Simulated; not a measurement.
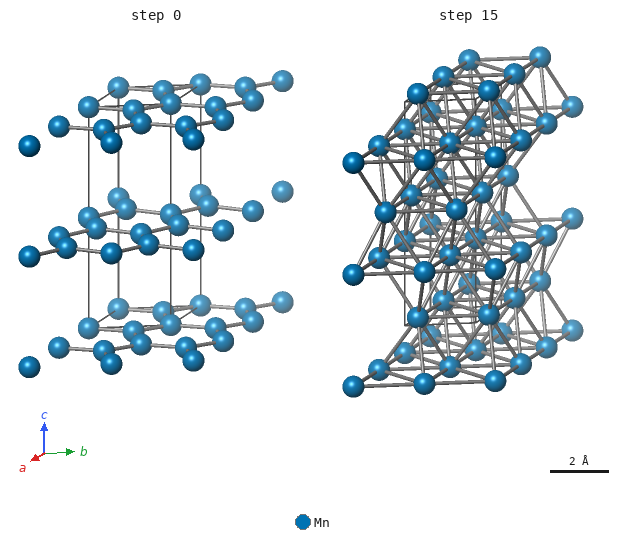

The structure of solid Mn (built on the C_186 type) (coarse preliminary run) before (left) and after (right) a relaxation, at one scale.

Style: ball-and-stick. Shown: the cell of the calculation, repeated 3 × 2 × 1 with one cell outlined, slightly off an axis.

Case: C type (P6_3mc, No. 186).

Theory: DFT PBE, scalar-relativistic, plane waves, PAW. Set-up: plane-wave cutoff 420 eV; k-point mesh 9 × 9 × 2; occupations gaussian; smearing width 0.1 eV; no spin polarisation; cell and atoms relaxed; force threshold 0.04 eV/Å; at most 70 steps.

Q: What changed between the two?

A: After 14 accepted moves (15 points after the start) the energy has fallen by 5211 meV per atom. Largest force component: 4.8 eV/Å at the start, under 0.0001 eV/Å at the end. The pressure goes from 125.44 to −0.22 GPa. The SCF was repeated once at an unchanged geometry on a basis and grid sized afresh for the cell, which shifted the energy by 1.0 meV per atom at most. The largest moves relative to the cell, 0.98 Å, are those of Mn atoms. Cell: a = b 2.878 → 2.487 Å (−13.6 %), c 7.912 → 8.007 Å (+1.2 %). Volume −24.4 %. Some distances before and after: Mn–Mn 4.254 → 2.464 Å, Mn–Mn 1.662 → 2.464 Å, Mn–Mn 2.878 → 2.487 Å. New near contacts form: Mn–Mn (4.25 → 2.46 Å). Among the angles between lasting bonds that change: Mn–Mn–Mn 119.9° → 60.6°. The space group (tolerance 0.01 Å) goes from P6_3mc (No. 186) to P6_3/mmc (No. 194). The run took roughly 120 core-seconds on a shared host.

Limits of the set-up: the k-point mesh may be coarse for a cell with partly filled bands.
